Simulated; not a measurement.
The calculation's input:

```
crystal:
  lattice:
    - [1.4967612284, 0.8641554965, 4.7290898987]
    - [-1.4967612284, 0.8641554965, 4.7290898987]
    - [0.0, -1.7283109979, 4.7290898979]
  atoms:
    - { symbol: O, position: [0.0, 0.0, 0.0] }
    - { symbol: F, position: [0.7301673668, 0.7301673668, 0.7301673668] }
    - { symbol: F, position: [0.2698326332, 0.2698326332, 0.2698326332] }
kpoints:
  mp_grid: { grid: [10, 10, 10] }
hamiltonian:
  xc: r2scan
  dispersion: rvv10
scf:
  occupations: { method: fermi_dirac, width: 0.03 }
relax:
  f_tol: 0.01
  cell: {}
  max_steps: 120
output:
  write_density: true
  write_potential: true
  elf: true
  volumetric_format: npy
```

Run with:

```sh
dft run input.yaml --threads 2 --pin off --max-ram 2211MiB --backend cpu --events-out ev --progress --plain --runs-dir out
```

Below, planes, directions and counts refer to the conventional cell (a = 3.02 Å, b = 3.02 Å, c = 11.96 Å, α = 90.00°, β = 90.00°, γ = 120.00°).

The fields are those of the run's last geometry, not of the input's.

Space group R-3m; a cell that goes back to a database of computed crystals (as listed there, or changed since), not necessarily the ambient phase; started from the PbI2-166 prototype, which need not be the ambient phase.

Method: DFT, r2SCAN+rVV10, plane waves, PAW.

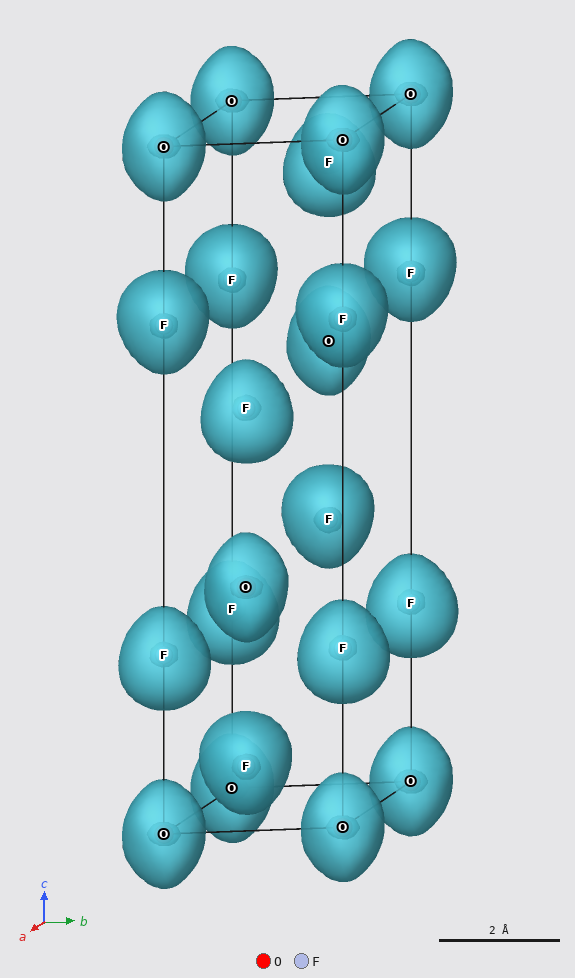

OF$_{2}$. Isosurface of the electron localisation function at 0.65 (cyan), seen slightly off an axis. Core shells and regions of very low density are left out.

Q: What do the ELF domains correspond to?

A: The ELF exceeds this value in six regions wrapped around F (the valence shell of each) and three regions wrapped around O (the valence shell of each), counted in one cell of 9 atoms. Regions shared between cells count once. Profiles from the grid: O–F (1.95 Å): the ELF peaks at about 0.80 in the valence shell of O, 0.5 Å from its nucleus, and drops to about 0.15 between the two atoms.

Time and hardware: the r2SCAN+rVV10 relaxation behind this (3 atoms in its input) took 48 s on 2 threads of Arm Neoverse V2, with a peak memory of 0.51 GiB. The host was shared, and the program was a development build.
